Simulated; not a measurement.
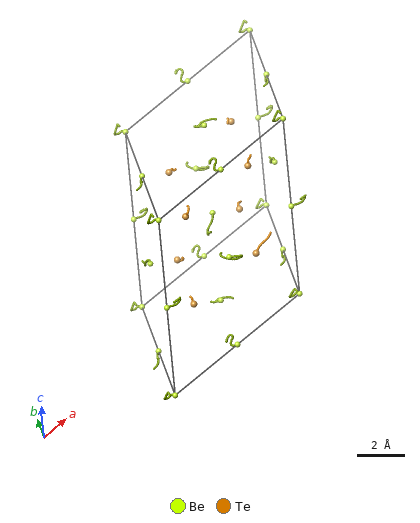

A Born-Oppenheimer molecular dynamics run of a 16-atom cell of BeTe (built on the rocksalt type), 80 fs long. Dots mark each atom's position at evenly spaced times, in the colour of its element; spheres stand at the starting positions. Seen from a free direction in the reduced simulation cell.

The calculation used DFT, PBEsol, plane waves, PAW. Settings: plane-wave cutoff 420 eV; k-point mesh 2 × 2 × 2; Fermi-Dirac smearing 0.19 eV; Langevin thermostat and barostat (NPT); set temperature 2200 K; time step 2 fs.

Q: Describe the motion.

A: Root-mean-square distances from the starting positions over the second half, with the common drift of all atoms taken out: Be 0.69 Å, Te 0.35 Å. The run lasts only 80 fs, too short to tell vibration from diffusion.

Time and hardware: the PBEsol dynamics run behind this (16 atoms in its input) needed 2 min on 4 threads of Arm Neoverse V2, with a peak memory of 1.2 GiB. The host was shared, so the time is rough. The program was a development build.
